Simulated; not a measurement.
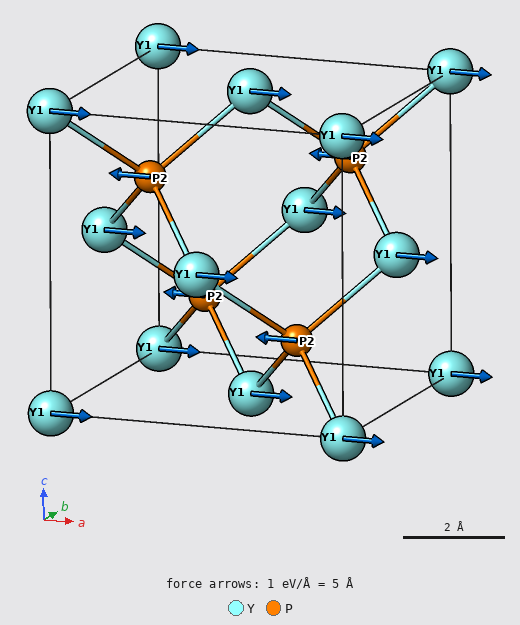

A changed version of crystalline YP (built on the zincblende type), with the computed forces as blue arrows. Besides, the cell is strained by +1.0 % along [0 1 −1], −1.0 % along [0 1 1], none along the third axis (volume 0.0 %). The picture is a ball-and-stick view of the conventional cell (4 times the calculation's cell), seen slightly off an axis. Lengths and directions refer to the drawn axes.

Computed with DFT PBEsol, scalar-relativistic, plane waves, PAW. Settings: plane-wave cutoff 420 eV; k-point mesh 8 × 8 × 8; occupations gaussian; smearing width 0.05 eV; no spin polarisation.

**How do the forces relate to the distortion?**

The atoms keep their fractional coordinates. No relaxation follows. Some distances before and after: P–Y 2.695 → 2.677 to 2.713 Å. The space group (tolerance 0.01 Å) goes from F-43m (No. 216) to Imm2 (No. 44). The energy rises by 1.6 meV per atom. Pressure: 0.0 GPa before, 0.0 GPa after. The principal stresses (compression positive) are 0.9 GPa along [0 1 1], −0.8 GPa along [0 1 −1], none along the third axis. The largest forces, 0.18 eV/Å, act on Y1 and P2; on P2 it points along −a. The gap on the k-mesh: 1.51 eV before, 1.48 eV after.

Wall times with 2 atoms in the input: PBEsol single point, 3.5 s; PBEsol elastic-constant run, 30 s. They ran on 4 threads (processor not recorded). Launch command: `dft run input.yaml --threads 4 --pin off --max-ram 4096MiB --backend cpu --events-out ev --progress --plain --runs-dir out`. Each time covers all that its run computed. The program was a development build.
